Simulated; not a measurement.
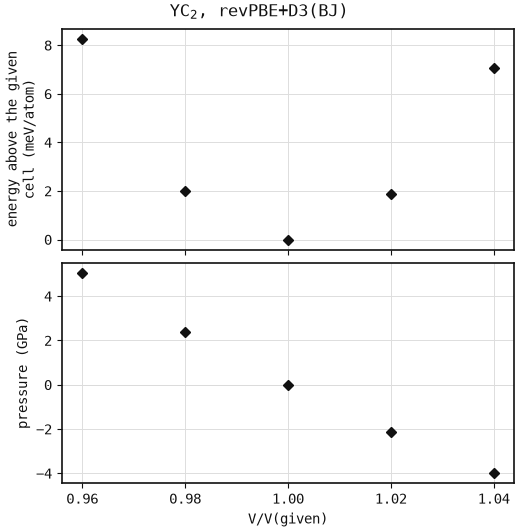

The picture above shows the energy above the given cell and pressure against V/V(given) for YC₂, space group I4/mmm (No. 139) (cell built by us, not taken from a database).

Cell as given: a = 4.009 Å, b = 4.009 Å, c = 4.009 Å, α = 126.09°, β = 126.09°, γ = 79.74°; 3 atoms.

How it was computed, with an electronic-structure code: plane-wave density functional theory, PAW datasets, Gaussian smearing 0.05 eV: equation of state, the given zero-pressure cell scaled in volume with shape and atoms relaxed. Level: revPBE with D3(BJ), no spin polarisation. The state reached is without moments.

```csv
setting,value
exact exchange fraction,0
fraction rule,fixed
exchange screening,0 1/Å
wave cutoff,420 eV
k mesh,8×8×8
```

V(given) is 13.55 Å³/atom.

> Where is the energy above the given cell lowest, and are there other minima?

The lowest computed point is at V/V(given) 1.00 (0.00 meV/atom), and no other minimum shows among the points.

> How does the pressure vary with V/V(given)?

It falls from 5.06 GPa at V/V(given) 0.96 to −4.00 GPa at 1.04, and changes sign near 1.00.

> What does the calculation give for the bulk modulus?

113 GPa.

> What does the calculation give for the bulk modulus pressure slope?

5.17.

> What does the calculation give for the gap on the k mesh?

0 eV.

Cost: 5 of the runs behind this (inputs of 3 atoms) took 2.5 to 3.9 s of wall time each (median 3.2 s), on 4 threads of Arm Neoverse V2. Launch command: `dft run input.yaml --threads 4 --pin off --max-ram 8192MiB --backend cpu --events-out ev --progress --plain --runs-dir out`. The hosts were shared, so the times are rough. The program was a development build.
